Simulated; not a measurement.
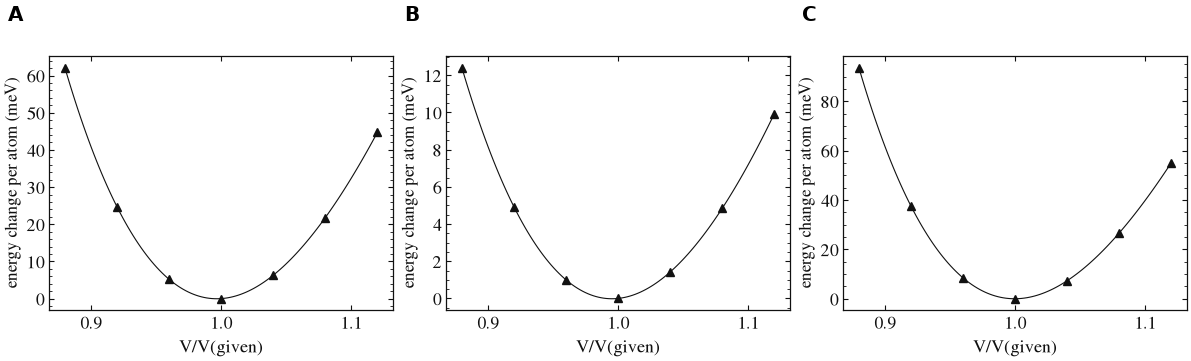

Each panel shows the energy change per atom against V/V(given) for one of these solids: Ag, P6/mmm (No. 191), 18.3 Å³/atom; Al, Im-3m (No. 229), 17.0 Å³/atom; Na, Pm-3m (No. 221), 39.8 Å³/atom.

Calculation: plane-wave DFT, scalar-relativistic PAW made under PBE with cores redone for the functional, no dispersion; the given relaxed cell is scaled uniformly, energy at zero smearing counts from the unscaled cell, pressure at the given Fermi-Dirac smearing is positive in compression. Level: PBE, no spin polarisation.

**Match the panels to the solids.**

A is Al (energy change per atom from 0.00 meV to 62.13 meV, V0 16.91 Å³/atom, B0 68.5 GPa); B is Na (energy change per atom from 0.00 meV to 12.41 meV, V0 39.62 Å³/atom, B0 6.18 GPa); C is Ag (energy change per atom from 0.00 meV to 93.61 meV, V0 18.25 Å³/atom, B0 86.3 GPa).

Timing: 21 timed runs behind this (PBE equation of state) needed 0.98 to 17 s of wall time each (median 1.7 s), on one thread of Intel Xeon Platinum 8259CL (Skylake/Cascade Lake). The hosts were shared with other jobs. The program was a development build.
